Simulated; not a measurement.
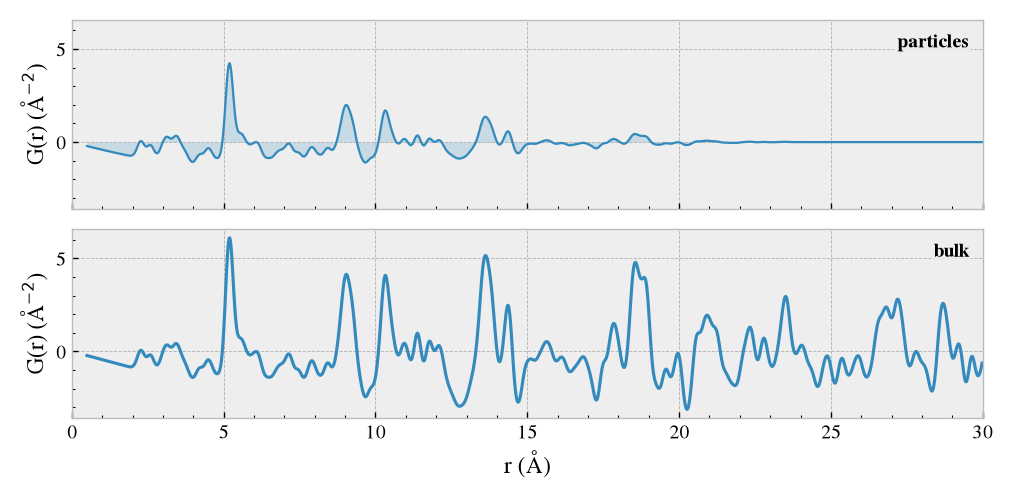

The curve is a calculated X-ray PDF: distances of the static structure, each pair weighted by the product of the atomic numbers (X-ray weights at Q = 0), broadened by Gaussians with σ = 0.12 Å, for spherical particles of Na4HgP2 with the bulk structure: the bulk G(r) is multiplied by the envelope of a sphere of diameter D, 1 − 3r/2D + r³/2D³, with no surface relaxation. The number density is 0.0348 atoms per Å³. Basis of the simulation: a model structure set up as the input of an electronic-structure calculation (not necessarily at equilibrium). The cell comes from a structure generator, not from experiment.

How large are the particles?

Answer. About 25 Å (2.5 nm): the signal is half of the bulk amplitude at r ≈ 8.7 Å and vanishes at r = D, fading from view somewhat earlier.

Roughly how many atoms does one particle hold?

Answer. About 280 (number density 0.0348 Å⁻³ times πD³/6).

Timing: the run behind this (7 atoms in its input) took 69 s of wall time on 2 threads of Arm Neoverse V2, with a peak memory of 0.49 GiB. The host was shared with other jobs. The program was a development build.
